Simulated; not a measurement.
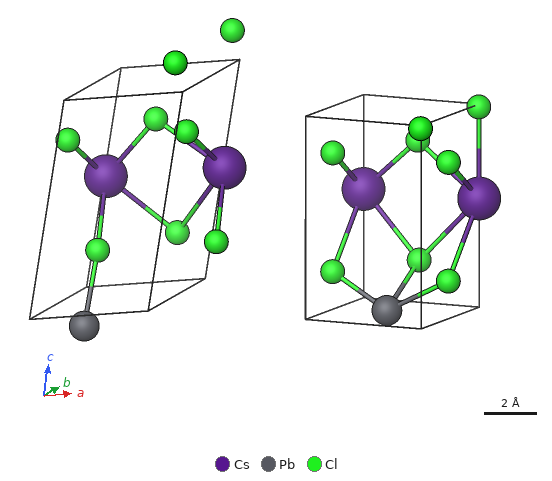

Two geometries of solid CsPbCl₅ (built on the SiSnPd5-123 type type), drawn at one scale. One is the start of a relaxation, the other its converged end. The picture is a ball-and-stick view of the cell of the calculation, seen from a free direction.

Method: DFT, PBEsol, plane waves, PAW. (plane-wave cutoff 420 eV; k-point mesh 4 × 4 × 2; occupations fermi dirac; smearing width 0.05 eV; no spin polarisation; cell and atoms relaxed; force threshold 0.01 eV/Å; at most 120 steps)

Which of the two is the end point?

Answer. The left one is the relaxed one. Case: shaken. The energy falls by 2.148 eV per cell of the calculation in 36 accepted moves (43 points after the start). Largest force component: 0.76 eV/Å at the start, 0.008 eV/Å at the end. Pressure: 1.31 GPa at the start and −0.01 GPa at the end. The line search rejected the trial steps at points 20, 29, 37, 39, 41 of the run, counted from 0. The SCF was repeated twice at an unchanged geometry on a basis and grid sized afresh for the cell, which shifted the energy by 10.2 meV per cell of the calculation at most. The largest move relative to the cell is that of the Pb atom, 1.59 Å along [−3 −2 −2]. By element the largest moves are Pb 1.59 Å, Cl 1.55 Å, Cs 0.29 Å. The volume changes by +13.0 %, with a 5.010 → 5.267 Å (+5.1 %), b 5.084 → 5.280 Å (+3.9 %), c 8.060 → 8.795 Å (+9.1 %), α 89.9° → 82.1°, β 89.6° → 73.6°, γ 89.3° → 91.6°. Near-neighbour distances that change, for instance: Cl–Pb 2.931 → 6.432 Å, Cl–Pb 3.033 → 5.966 Å, Cl–Cs 3.610 → 5.400 Å, Cl–Cl 3.625 → 2.333 Å. Near contacts open, among them: Cl–Cs (3.61 → 5.40 Å), Cl–Pb (2.93 → 6.43 Å). Among the angles between lasting bonds that change: Cs–Cl–Pb 111.4° → 153.2°, Cl–Pb–Cl 108.3° → 139.4°, Cs–Cl–Pb 113.3° → 101.3°. The space group stays P1 (No. 1).

Time and hardware: the PBEsol relaxation behind this (7 atoms in its input) took 2.7 min on 4 threads of Arm Neoverse V1, with a peak memory of 0.59 GiB. Launch command: `dft run input.yaml --threads 4 --pin off --max-ram 4608MiB --backend cpu --events-out ev --progress --plain --runs-dir out`. The host was shared, and the program was a development build.
